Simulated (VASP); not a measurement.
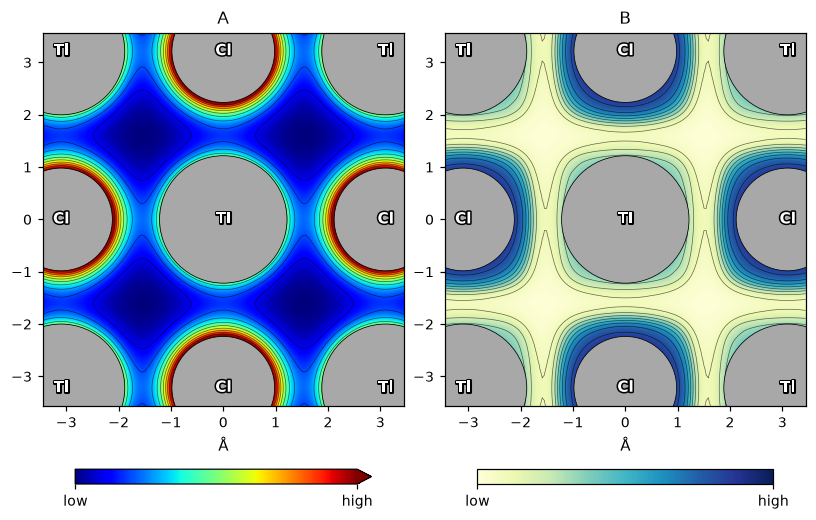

TlCl: 2 fields on the (110) plane of the conventional cell, with unlabelled colour scales. Grey discs cover the atomic cores.

Space group I4/mmm; started from the rocksalt prototype, which need not be the ambient phase; changed on purpose from its base cell (uniaxial x strain -3.6%).

Theory: VASP 6.6.1, DFT, r2SCAN, plane waves, PAW.

**Match the panels to the quantities (electron localisation function and valence pseudo-density).**

Panel A: valence pseudo-density. Panel B: electron localisation function. From the grid: Tl–Cl (3.10 Å): ρ is about 0.14 e/Å³ halfway; the ELF is about 0.10 at the midpoint: no localised pair shows between them.

Cost: the r2SCAN single point behind this (2 atoms in its input) took 4.2 min on one MPI rank of Intel Xeon Platinum 8488C. Command: `mpirun -np 1 vasp_std`. The host was shared with other jobs, which can slow a run.
